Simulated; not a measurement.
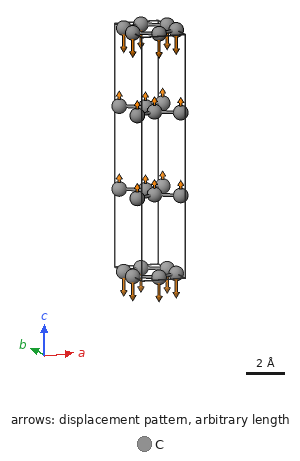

One vibrational mode of crystalline C (a generated structure) at the zone centre. The orange arrows are the displacements of the atoms (eigenvector over the root of the mass), of arbitrary overall length and sign. Style: ball-and-stick. Shown: the conventional cell (2 times the calculation's cell), slightly off an axis. Lengths and directions refer to the drawn axes.

Level of theory: DFT PBE, scalar-relativistic, plane waves, PAW.

Input
```yaml
crystal:
  lattice:
    - [1.2332715385, -2.1360617861, 0.0]
    - [1.2332715385, 2.1360617861, 0.0]
    - [0.0, 0.0, 13.2568975094]
  atoms:
    - { symbol: C, position: [0.166667342, 0.833332658, 0.6701294302] }
    - { symbol: C, position: [0.833332658, 0.166667342, 0.6701294302] }
    - { symbol: C, position: [0.833332658, 0.166667342, 0.3298705698] }
    - { symbol: C, position: [0.166667342, 0.833332658, 0.3298705698] }
    - { symbol: C, position: [0.3333323273, 0.6666676727, 0.0] }
    - { symbol: C, position: [0.6666676727, 0.3333323273, 0.0] }
basis:
  ecutwfc: 420
kpoints:
  mp_grid: { grid: [18, 18, 4] }
hamiltonian:
  xc: pbe
scf:
  occupations: { method: fermi_dirac, width: 0.15 }
output:
  eigenvalues: true
phonons:
  method: dfpt
  eigenvectors: true
  qmesh: [3, 3, 1]
  temperatures: { t_max: 1000, t_step: 100 }
  qpath:
    path:
      - [[0.0, 0.0, 0.0], [-0.5, 0.5, 0.0], [-0.33333545, 0.66666455, 0.0]]
      - [[0.33333545, 0.33333545, 0.0], [0.0, 0.0, 0.0], [0.0, 0.0, 0.5], [0.33333545, 0.33333545, 0.5]]
      - [[-0.33333545, 0.66666455, 0.5], [-0.5, 0.5, 0.5], [-0.5, 0.5, 0.0]]
      - [[0.0, 0.0, 0.0], [0.0, 0.5, 0.0], [0.0, 0.5, 0.5], [0.0, 0.0, 0.5], [-0.5, 0.5, 0.5]]
    npoints: 8
```

Run as
```bash
dft run input.yaml --threads 4 --pin off --max-ram 8192MiB --backend cpu --events-out ev --progress --plain --runs-dir out
```

The frequencies depend somewhat on the k-mesh and the smearing.

What mode is this, and where does it lie in the spectrum?

This is the B₁u mode at 20 cm⁻¹, optical level 5 of 8, counted from below, infrared-active by symmetry. Whole layers move rigidly against one another. The crystal is a metal, so free carriers screen the infrared response.

Limits of the set-up: layers or molecules are held without a dispersion correction, so any spacing between them is unreliable.

Timing: the PBE phonon run behind this needed 8 min of wall time on 4 threads of Arm Neoverse V1, with a peak memory of 3.5 GiB. The host was shared, and the program was a development build.
